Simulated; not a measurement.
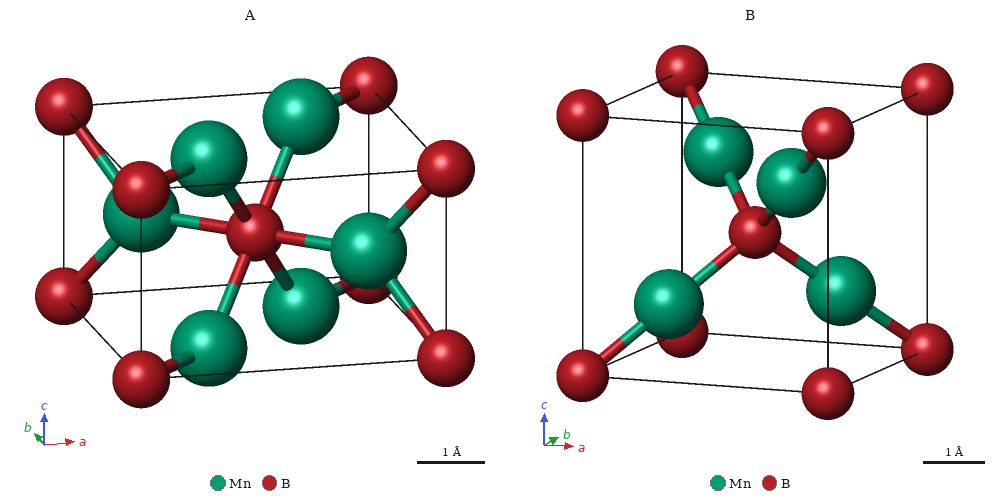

Two structures of Mn2B, each relaxed to rest (conventional cells in solid outline, small ones repeated, not to one scale). Method: DFT PBE, scalar-relativistic, plane waves, PAW, with collinear spins.

Identify the two structures.

A: 6 atoms a cell on a primitive tetragonal lattice, P4_2/mnm. B: cuprite (Cu₂O) type, Pn-3m.

Which is the more stable form at this level of theory?

A is lower, by 843 meV/atom at this level of theory (energies at zero smearing). Volumes: A 11.3, B 14.2 Å³/atom.

One or both may be structure types tried for this composition rather than known phases.

Timing: of two timed runs behind this, the shorter needed 88 s of wall time and the longer 2.7 min, on one thread of Intel Xeon 6975P-C (Granite Rapids) or Intel Xeon Platinum 8488C (Sapphire Rapids). Shared hosts; development build.
